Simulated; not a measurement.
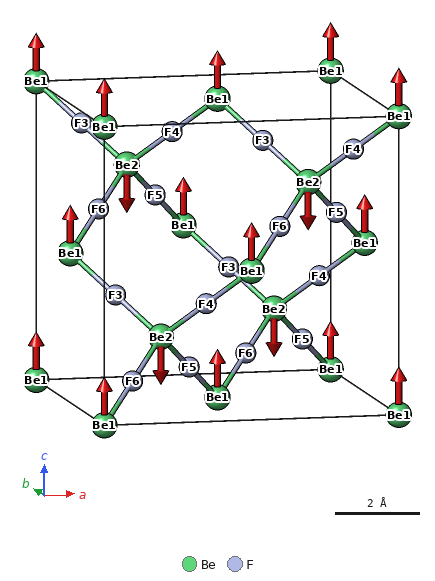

One vibrational mode of solid BeF2 (a generated structure) at the zone centre. Displacements are drawn as red arrows; their common scale and sign are arbitrary. A ball-and-stick model of the conventional cell (4 times the calculation's cell), seen slightly off an axis. Lengths and directions refer to the drawn axes.

These are results of DFT PBE, scalar-relativistic, plane waves, PAW, not measurements.

Input
```yaml
crystal:
  lattice:
    - [0.0, 3.6002188172, 3.6002188172]
    - [3.6002188172, 0.0, 3.6002188172]
    - [3.6002188172, 3.6002188172, 0.0]
  atoms:
    - { symbol: Be, position: [0.0, 0.0, 0.0] }
    - { symbol: Be, position: [0.25, 0.25, 0.25] }
    - { symbol: F, position: [0.625, 0.125, 0.125] }
    - { symbol: F, position: [0.125, 0.625, 0.125] }
    - { symbol: F, position: [0.125, 0.125, 0.625] }
    - { symbol: F, position: [0.125, 0.125, 0.125] }
basis:
  ecutwfc: 420
kpoints:
  mp_grid: { grid: [6, 6, 6] }
hamiltonian:
  xc: pbe
scf:
  occupations: { method: fixed }
output:
  eigenvalues: true
phonons:
  method: dfpt
  dielectric: true
  rigid_motions: translations
  eigenvectors: true
  qmesh: [2, 2, 2]
  temperatures: { t_max: 1000, t_step: 100 }
  qpath:
    path:
      - [[0.0, 0.0, 0.0], [0.5, 0.0, 0.5], [0.625, 0.25, 0.625]]
      - [[0.375, 0.375, 0.75], [0.0, 0.0, 0.0], [0.5, 0.5, 0.5], [0.5, 0.25, 0.75], [0.5, 0.0, 0.5]]
    npoints: 8
```

Command:
```bash
dft run input.yaml --threads 1 --pin off --max-ram 2560MiB --backend cpu --events-out ev --progress --plain --runs-dir out
```

Frequencies are those without the non-analytic (LO–TO) term.

### What mode is this, and where does it lie in the spectrum?

This is the T₂g mode (triply degenerate; one member of the set is drawn) at 23.2 THz, the highest optical level (1 lower level is imaginary, so the structure is unstable), Raman-active by symmetry. The F atoms stay at rest; atoms of one kind move against one another, with no net shift of their sublattice.

The PBE phonon run behind this took 3.1 min of wall time on one thread of Arm Neoverse V1, with a peak memory of 0.83 GiB. The host was shared, so the time is rough. The program was a development build.
